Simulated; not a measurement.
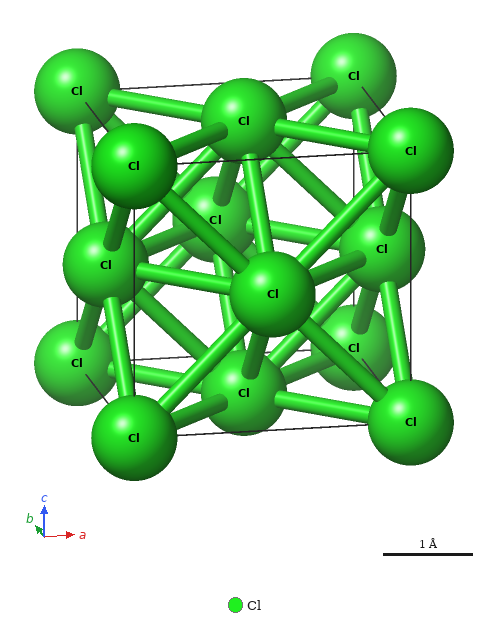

Figure 1. The structure as given in the input (ball-and-stick view of the cell 4 times as large as that of the calculation, set on its symmetry axes, seen slightly off an axis). An atom can appear more than once, as a periodic image.

Geometry relaxation of Cl

The run: geometry relaxation of Cl (1 atom in the cell). Method and program: DFT, PBEsol, all-electron LAPW, scalar-relativistic, no spin polarisation.

It belongs to a series of runs on one base structure; here: fcc relaxed under pressure, LAPW.

### What the program printed
```
The last accepted step is kept in [file] (removed where the run ends without a failure and the disk answers)
LAPW: plane waves up to 8.686 Å⁻¹, error target 5.0e-4 eV per atom; small_component_spin mean_spin; Cl in spheres of 1.090 Å, 15 of its electrons in bands, Dirac shells [] (how accurate: hamiltonian.pseudopotentials.lapw.basis_error, Limitations)
Engine: dft, aarch64-unknown-linux-gnu
Pseudopotentials: kind: all_electron
Pseudopotential: Cl, LAPW, valence charge 15, lapw/all_electron/scalar/gaussian/Cl, Koelling and Harmon's equation, gaussian nucleus
Functional definition: PBEsol
  exchange = pbesol_x
  correlation = pbesol_c
Crystal: 1 atoms, lattice volume = 8.020 Å³
Basis set: ecut = 287.47013399291814 eV, 89 PW (Γ), exchange–correlation at level 2
Bands: 12, of which v1, the nominal top of the filled ones, is band 8 counted from 1 (7 counted from 0)
Symmetry: 48 space group operations
Space group: Fm-3m (ITA 225), of the structure as read, at distance tolerance 2.0e-5 Å
k-points: 256 of 8000
Non-local potential: Cl, projectors of the file, none
Initial density: superposition of atomic densities (chi_scale 0.1, normalization cell)
Initial wavefunctions: plane waves of lowest kinetic energy (no species holds an atomic orbital)
Functional: x = pbesol(κ = 0.804, μ = 0.12345679012345678), c = pbesol(β = 0.046)
iter 1 solved again at ethr=1.65e-4 eV; its pass at ethr=1.00e-1 eV (dr2=2.47e-2 eV) is discarded
SCF iter   1: F=—  HF=-12534.207425 eV  |F-HF|=—  |Δ(HF+E_count)|=         —  Δρ=2.57e-2  dr2=2.46e-2  ethr=1.65e-4  ⟨swp⟩=3.0  Hψ=22174  notcnv=0
preconditioner: auto → none  [metal: Δε(μ)=0.013 eV  Ē_g=23.576 eV  σ=0.100 eV  W_gap=0.03  n_scr=0 (ndim 8)  ℏωp=34.7 eV  f_vac=0.000  D(μ)=0.41/eV (n_scr^D=0)]
SCF iter   2: F=—  HF=-12534.188252 eV  |F-HF|=—  |Δ(HF+E_count)|=   1.92e-2  Δρ=1.09e-2  dr2=4.27e-3  ethr=1.64e-4  ⟨swp⟩=2.0  Hψ=8843  notcnv=0
iter 3 solved again at ethr=4.73e-7 eV; its pass at ethr=2.85e-5 eV (dr2=7.10e-5 eV) is discarded
SCF iter   3: F=—  HF=-12534.186619 eV  |F-HF|=—  |Δ(HF+E_count)|=   1.63e-3  Δρ=1.55e-3  dr2=7.10e-5  ethr=4.73e-7  ⟨swp⟩=2.0  Hψ=14396  notcnv=0
SCF iter   4: F=—  HF=-12534.186643 eV  |F-HF|=—  |Δ(HF+E_count)|=   2.40e-5  Δρ=1.37e-4  dr2=4.46e-7  ethr=4.73e-7  ⟨swp⟩=2.0  Hψ=8296  notcnv=0
SCF iter   5: F=-12534.186644 eV  HF=-12534.186644 eV  |F-HF|=2.02e-9  |Δ(HF+E_count)|=   2.13e-7  Δρ=3.25e-6  dr2=3.09e-10  ethr=2.97e-9  ⟨swp⟩=2.2  Hψ=8359  notcnv=0
SCF 1 converged in 5 iterations: F = -12534.186644 eV  dr2 = 3.09e-10
relax step   1: F+E_penalty+E_count = -12534.18664361 eV  Δ(F+E_penalty+E_count) = +0.000e0 eV  max|allowed force component| = 0.000e0 eV/Å  Δτ_max = 0.0000 Å  P = +270.871 GPa  Ω = 8.020 Å³  (5 SCF iters, accepted)
Crystal: 1 atoms, lattice volume = 8.026 Å³
Basis set: ecut = 287.3160245281473 eV, 89 PW (Γ), exchange–correlation at level 2
Initial density: handed on by an earlier stage of this run
Initial wavefunctions: those handed on with the density
iter 1 solved again at ethr=6.86e-11 eV; its pass at ethr=1.00e-1 eV (dr2=1.03e-8 eV) is discarded
SCF iter   1: F=—  HF=-12534.197540 eV  |F-HF|=—  |Δ(HF+E_count)|=         —  Δρ=2.60e-5  dr2=2.59e-8  ethr=6.86e-11  ⟨swp⟩=6.2  Hψ=19434  notcnv=0
preconditioner: auto → none  [metal: Δε(μ)=0.011 eV  Ē_g=23.579 eV  σ=0.100 eV  W_gap=0.03  n_scr=0 (ndim 8)  ℏωp=34.7 eV  f_vac=0.000  D(μ)=0.41/eV (n_scr^D=0)]
SCF iter   2: F=-12534.197540 eV  HF=-12534.197540 eV  |F-HF|=1.48e-9  |Δ(HF+E_count)|=   1.04e-7  Δρ=1.21e-5  dr2=5.44e-9  ethr=6.86e-11  ⟨swp⟩=2.0  Hψ=8296  notcnv=0
SCF 2 converged in 2 iterations: F = -12534.197540 eV  dr2 = 5.44e-9
relax step   2: F+E_penalty+E_count = -12534.19753986 eV  Δ(F+E_penalty+E_count) = -1.090e-2 eV  max|allowed force component| = 0.000e0 eV/Å  Δτ_max = 0.0000 Å  P = +270.193 GPa  Ω = 8.026 Å³  (2 SCF iters, accepted)
Crystal: 1 atoms, lattice volume = 8.028 Å³
Basis set: ecut = 287.27209453126807 eV, 89 PW (Γ), exchange–correlation at level 2
iter 1 solved again at ethr=6.93e-11 eV; its pass at ethr=1.00e-1 eV (dr2=1.04e-8 eV) is discarded
SCF iter   1: F=—  HF=-12534.200643 eV  |F-HF|=—  |Δ(HF+E_count)|=         —  Δρ=1.97e-5  dr2=1.43e-8  ethr=6.93e-11  ⟨swp⟩=5.5  Hψ=18330  notcnv=0
preconditioner: auto → none  [metal: Δε(μ)=0.011 eV  Ē_g=23.576 eV  σ=0.100 eV  W_gap=0.03  n_scr=0 (ndim 8)  ℏωp=34.7 eV  f_vac=0.000  D(μ)=0.41/eV (n_scr^D=0)]
SCF iter   2: F=-12534.200644 eV  HF=-12534.200644 eV  |F-HF|=4.11e-10  |Δ(HF+E_count)|=   1.08e-7  Δρ=9.39e-6  dr2=3.16e-9  ethr=6.93e-11  ⟨swp⟩=2.0  Hψ=8296  notcnv=0
SCF 3 converged in 2 iterations: F = -12534.200644 eV  dr2 = 3.16e-9
relax step   3: F+E_penalty+E_count = -12534.20064359 eV  Δ(F+E_penalty+E_count) = -3.104e-3 eV  max|allowed force component| = 0.000e0 eV/Å  Δτ_max = 0.0000 Å  P = +270.000 GPa  Ω = 8.028 Å³  (2 SCF iters, accepted)
iter 1 solved again at ethr=2.11e-11 eV; its pass at ethr=1.00e-1 eV (dr2=3.16e-9 eV) is discarded
SCF iter   1: F=—  HF=-12534.200643 eV  |F-HF|=—  |Δ(HF+E_count)|=         —  Δρ=9.39e-6  dr2=3.16e-9  ethr=2.11e-11  ⟨swp⟩=2.0  Hψ=14606  notcnv=0
SCF iter   2: F=-12534.200644 eV  HF=-12534.200644 eV  |F-HF|=1.86e-10  |Δ(HF+E_count)|=   1.09e-7  Δρ=4.59e-6  dr2=7.35e-10  ethr=2.11e-11  ⟨swp⟩=2.0  Hψ=8296  notcnv=0
SCF 4 converged in 2 iterations: F = -12534.200644 eV  dr2 = 7.35e-10
relax step   4: F+E_penalty+E_count = -12534.20064359 eV  Δ(F+E_penalty+E_count) = +2.352e-9 eV  max|allowed force component| = 0.000e0 eV/Å  Δτ_max = 0.0000 Å  P = +270.000 GPa  Ω = 8.028 Å³  stress off target by 2.26e-4 GPa  SCF on the basis re-selected at this cell (its energy is not comparable with the rows above)  (2 SCF iters)
```

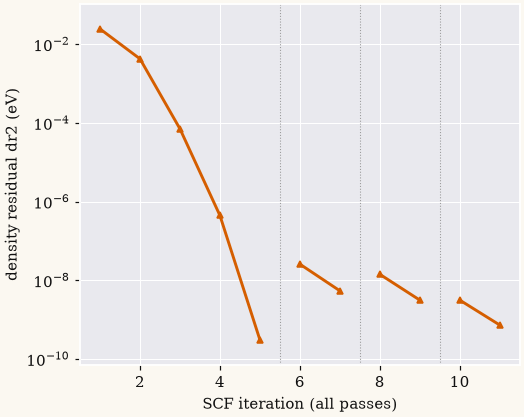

Figure 2. Convergence of the self-consistent field: density residual dr2 against the SCF iteration. The dotted lines part the SCF passes of the relaxation: geometry steps, rejected trials and re-solves on a re-selected basis. The passes take 5, 2, 2 and 2 iterations.

```
basis re-selected at this cell: Δ(F+E_penalty+E_count) = +2.352e-9 eV, ΔP = +0.000 GPa vs the last step (what re-selecting the basis moved, after the strain that the cell walked since its last selection, with what the two solves' SCF thresholds leave and, on support functions, any second-order correction that the steps lacked; it is no measure of the basis error at this ecutwfc). This SCF's stress stands 2.26e-4 GPa from its target on what of the cell is left free (relax.cell.stress_tol is 1.35e-1 GPa) and its largest allowed force component is 0.00e0 eV/Å (relax.f_tol is 5.00e-3 eV/Å): within both
SCF converged after 2 iterations
Free energy (F): -12534.200644 eV
Harris-Foulkes:  -12534.200644 eV  (|F-HF|=1.86e-10)
Internal energy: -12534.187499 eV  (E = F + TS)
E sigma→0 (E₀):  -12534.194071 eV
Entropy (-TS):   -0.013144 eV (-13.144 meV/atom)
Fermi energy:    25.403541 eV
--- Per-component energies (eV) ---
  E_band       = -1317.083232
  E_kinetic    = 12636.306037
  E_xc         = -756.178302
  E_electrostatic = -24414.315234  (all electrons and nuclei)
  E_smearing   = -0.013144  (= −TS)
  E_closure    = 0.000000  (closes the sum)
  E_atoms      = -12537.382948  (free atoms, spherical and without spin; not in F)
  Σ components = -12534.200644   (vs F -12534.200644, Δ=0.00e0)
  Basis errors (estimates in eV, not in F): energy 2.4e-4 per atom: plane waves 2.4e-4 (1.2e-4 summed), levels above the bands 5.1e-80, relativity 1.1e-8, radial functions 1.2e-6, core shells 1.6e-15; eigenvalues (radial functions only) 8.6e-6; not estimated: angular momenta, meshes, grids; target (lapw.basis_error) 5.0e-4; muffin-tin radii Cl 1.090 Å
--- Forces (eV/Å), atoms counted from 1 ---
  atom   1  Cl     0.00000000    -0.00000000     0.00000000
  max |Σ_I F_I| component: 7.40e-32 eV/Å
--- Stress (GPa, compression-positive) ---
      270.000226       0.000000      -0.000000
        0.000000     270.000226       0.000000
       -0.000000       0.000000     270.000226
  P = ⅓ Tr σ = 270.0002 GPa (2700.002 kbar)
--- Band table (eV; the first three rows and the last of 256) ---
  k-point 0: bands = ["-223.0693", "-162.2700", "-162.2700", "-162.2700", "-2.8456", "29.8030", "29.8030", "29.8030", "36.8218", "36.8218", "36.8218", "44.8455"]
  k-point 1: bands = ["-223.0693", "-162.2701", "-162.2700", "-162.2700", "-2.7439", "29.0257", "29.6631", "29.6631", "36.9388", "37.0565", "37.0565", "44.5746"]
  k-point 2: bands = ["-223.0693", "-162.2702", "-162.2700", "-162.2700", "-2.4392", "27.1104", "29.3049", "29.3049", "37.0752", "37.6510", "37.6510", "43.9367"]
  k-point 255: bands = ["-223.0688", "-162.2715", "-162.2715", "-162.2709", "10.6932", "14.1132", "14.1132", "17.0246", "37.0414", "40.0445", "40.0445", "43.3107"]
--- Relaxed structure (3 steps of the walk, 3 accepted, 1 SCFs on fresh bases) ---
  F+E_penalty+E_count = -12534.20064359 eV   max|allowed force component| = 0.000e0 eV/Å   (the final SCF, on the basis selected at the relaxed cell)
  cell:  # Å, volume = 8.0278 Å³
    - [-2.993531069326159e-34, 1.5892402823830105, 1.5892402823830105]
    - [1.5892402823830105, 2.069994888363833e-34, 1.5892402823830105]
    - [1.5892402823830105, 1.5892402823830105, 2.324763490008613e-34]
  atoms:
    - { symbol: Cl, position: [0.0, 0.0, 0.0] }
```

### Trajectory as extended XYZ (Å, eV, eV/Å), 4 frames, from step=1 to step=4
```
1
Lattice="0.0000 1.5887 1.5887 1.5887 0.0000 1.5887 1.5887 1.5887 0.0000" Properties=species:S:1:pos:R:3:forces:R:3 step=1 energy=-12534.18664 pressure_GPa=270.87
Cl    0.0000    0.0000    0.0000    0.0000   0.0000   0.0000
1
Lattice="0.0000 1.5891 1.5891 1.5891 0.0000 1.5891 1.5891 1.5891 0.0000" Properties=species:S:1:pos:R:3:forces:R:3 step=2 energy=-12534.19754 pressure_GPa=270.19
Cl    0.0000    0.0000    0.0000    0.0000   0.0000   0.0000
1
Lattice="0.0000 1.5892 1.5892 1.5892 0.0000 1.5892 1.5892 1.5892 0.0000" Properties=species:S:1:pos:R:3:forces:R:3 step=3 energy=-12534.20064 pressure_GPa=270.00
Cl    0.0000    0.0000    0.0000    0.0000   0.0000   0.0000
1
Lattice="0.0000 1.5892 1.5892 1.5892 0.0000 1.5892 1.5892 1.5892 0.0000" Properties=species:S:1:pos:R:3:forces:R:3 step=4 energy=-12534.20064 pressure_GPa=270.00
Cl    0.0000    0.0000    0.0000    0.0000   0.0000   0.0000
```

The run was set up as follows.

### The input
```yaml
crystal:
  lattice:
    - [0.0, 1.5886927707, 1.5886927707]
    - [1.5886927707, 0.0, 1.5886927707]
    - [1.5886927707, 1.5886927707, 0.0]
  atoms:
    - { symbol: Cl, position: [0.0, 0.0, 0.0] }
kpoints:
  mp_grid: { grid: [20, 20, 20] }
scf:
  occupations: { method: fermi_dirac, width: 0.1 }
hamiltonian:
  xc: pbesol
  pseudopotentials: { kind: all_electron, lapw: { basis_error: 0.0005 } }
output:
  forces: true
  stress: true
  eigenvalues: true
relax:
  f_tol: 0.005
  max_steps: 12
  cell: { p_target: 270.0, stress_tol: 0.135 }
```

Command:
```bash
dft run input.yaml --threads 1 --pin off --max-ram 3584MiB --backend cpu --events-out ev --progress --plain --runs-dir out
```

### Summary

```tsv
quantity	value
outcome	converged
space group (tolerance 0.01 Å)	Fm-3m (225)
electrons in bands	15
free energy	−12534.2006 eV
Fermi energy	25.404 eV
pressure	270.00 GPa
final volume	8.03 Å³
largest force (length of the vector) at the end	under 0.001 eV/Å
final cell	a = 2.248 Å, b = 2.248 Å, c = 2.248 Å, α = 60.00°, β = 60.00°, γ = 60.00°
hardware	1 thread of Arm Neoverse V2, 112 GiB of memory available, shared host
wall time	23 s
peak memory	0.31 GiB
```

The cell holds an odd number of electrons but the run has no spin polarisation. The cell was relaxed to the target pressure of the input; what is minimised is then the enthalpy E + pV.
